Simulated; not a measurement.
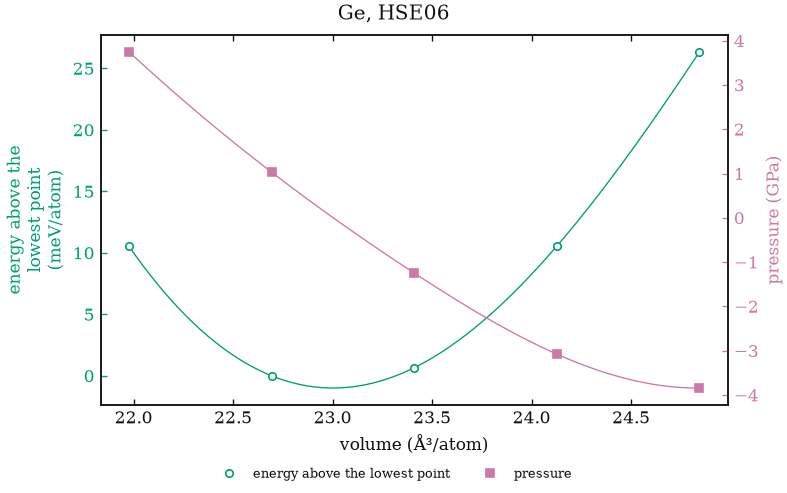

How it was computed, with a development build: equation of state of a cubic crystal from periodic Kohn-Sham density functional theory without spin; pressure corrected for the finite basis. Level: HSE06.

structure type diamond; atoms in cell 2; space group number 227; lattice centring face-centred primitive; k mesh 4×4×4; occupation method Fermi–Dirac; occupation width 0.05 eV; wave cutoff 820 eV; datasets hand-made PAW; density tolerance 1e-10 eV; bands 18; density cutoff ratio 4; search for lower states default; exchange singularity regularized.

Energy above the lowest point and pressure against volume for Ge, space group Fd-3m (No. 227) (one of a set of cubic test structures, which need not be the stable phase).

The energy above the lowest point is 10.5 meV/atom at volume 21.98 Å³/atom and 26.3 meV/atom at 24.84 Å³/atom; the lowest computed point is at volume 22.69 Å³/atom (0.0 meV/atom), and no other minimum shows. The pressure falls from 3.746 GPa at volume 21.98 Å³/atom to −3.843 GPa at 24.84 Å³/atom, and changes sign near 23.02 Å³/atom.

Keep in mind: coarse k-mesh, values are not converged in k.
